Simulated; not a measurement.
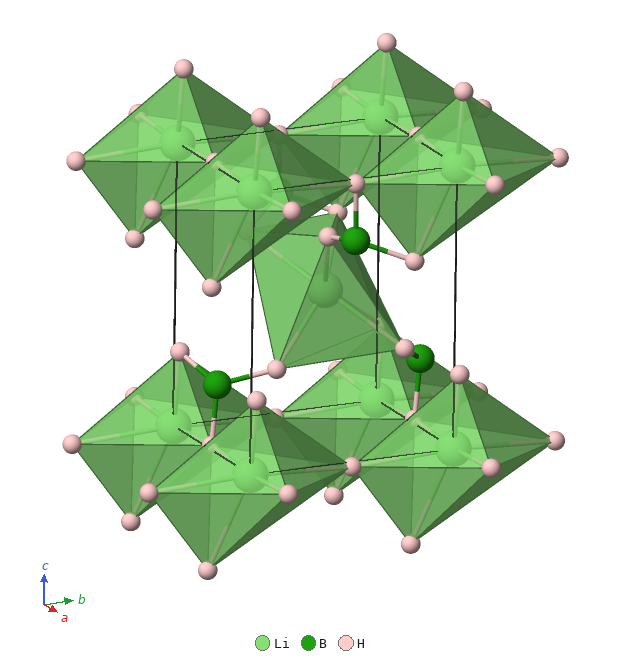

The image is a polyhedral drawing of a crystal, viewed slightly off an axis. The edges of the unit cell are marked. Some atoms of the next cells are drawn as well.

LiBH₄, a = 4.245 Å, b = 4.256 Å, c = 5.792 Å, α = 87.75°, β = 87.89°, γ = 89.24°. It goes back to a structure type filled with these elements by a generator (whether the compound takes this form wasn't checked). Earlier steps of the study may have refined or changed the cell and positions. A calculation with the program used it as input.

This one geometry was computed with an electronic-structure code (DFT, plane waves, PAW) at three levels of theory: LDA, r2SCAN and PBE.

> Which level gives the highest pressure at this volume, and what does that say about its equilibrium volume?

Highest: PBE (0.0 GPa), which points to the largest equilibrium volume. Lowest, with the smallest volume: LDA (-1.8 GPa). Levels within 0.5 GPa of each other can't be told apart.

> How does the band gap change with the level of theory?

LDA: a gap of 5.68 eV, indirect; PBE: a gap of 6.14 eV, indirect; r2SCAN: a gap of 6.58 eV, indirect.

> Collect the results in a table.

| level | cutoff (eV) | k-mesh of the run's cell | gap (eV) | pressure (GPa) |
| --- | --- | --- | --- | --- |
| LDA | 420 | 6×6×4 | 5.68 | -1.8 |
| r2SCAN | 500 | 6×6×4 | 6.58 | -1.0 |
| PBE | 420 | 6×6×4 | 6.14 | 0.0 |

Gaps are taken on the k-mesh or band path of each run.

Wall-clock times with 12 atoms in the input: PBE single point, 33 s; LDA single point, 36 s; r2SCAN single point, 66 s. They ran on 4 threads of Arm Neoverse V1. Launch command: `dft run input.yaml --threads 4 --pin off --max-ram 8192MiB --backend cpu --events-out ev --progress --plain --runs-dir out`. The times give a sense of scale, and aren't a controlled comparison. The hosts were shared, so the times are rough. The program was a development build.
